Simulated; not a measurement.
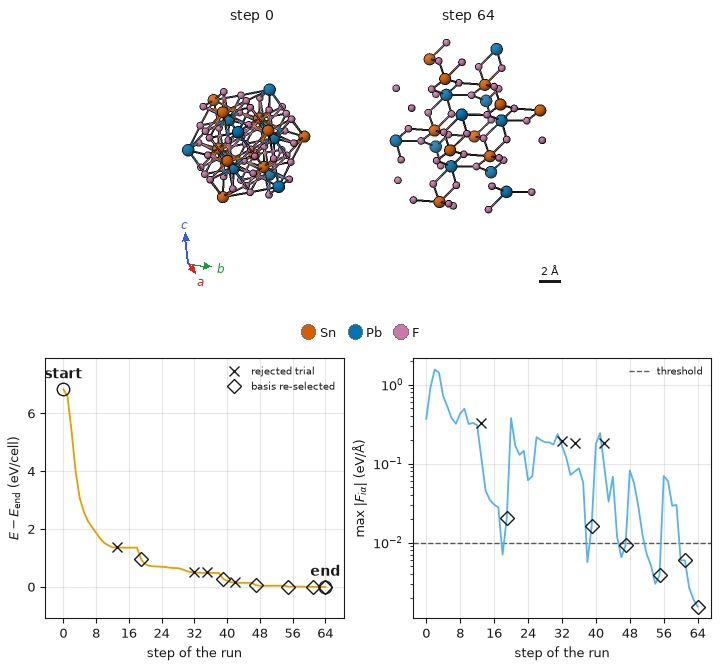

First and last geometry of a relaxation of solid SnPbF₄ (built on the NdInCu4-216 type type), with the history of the run. A ball-and-stick model of the atoms within 5.8 Å of the atom that moves most (axes of the cell of the calculation, reduced to other axes), seen slightly off an axis. Lengths and directions refer to the drawn axes.

Case: shaken.

Theory: DFT, PBEsol, plane waves, PAW. Set-up: plane-wave cutoff 420 eV; k-point mesh 4 × 4 × 4; occupations fermi dirac; smearing width 0.05 eV; no spin polarisation; cell and atoms relaxed; force threshold 0.01 eV/Å; at most 120 steps.

Q: What do the curves and the structures tell?

A: It converged. The largest move relative to the cell is that of an F atom, 2.10 Å along [−1 −2 2]. Largest moves by element: F 2.10 Å, Pb 1.03 Å, Sn 0.98 Å. Cell: a 4.804 → 4.583 Å (−4.6 %), b 4.818 → 4.515 Å (−6.3 %), c 4.833 → 6.976 Å (+44.3 %), α 90.5° → 95.0°, β 119.5° → 125.3°, γ 119.4° → 96.6°. Volume +43.3 %. Some distances before and after: F–Sn 2.832 → 6.263 Å, F–Sn 2.827 → 5.594 Å, F–Pb 2.901 → 5.538 Å, F–Sn 2.821 → 5.291 Å. The space group stays P1 (No. 1). Over 54 accepted moves (64 points after the start) the energy falls by 6.833 eV per cell of the calculation. The largest force component goes from 0.37 to 0.0015 eV/Å. The pressure goes from 1.26 to 0.00 GPa. The line search rejected the trial steps at points 13, 32, 35, 42 of the run, counted from 0. The SCF was repeated 6 times at an unchanged geometry on a basis and grid sized afresh for the cell, which shifted the energy by 0.406 eV per cell of the calculation at most. The run took 6.8 min on 2 threads of Arm Neoverse V1, on a shared host, peak memory 0.45 GiB.
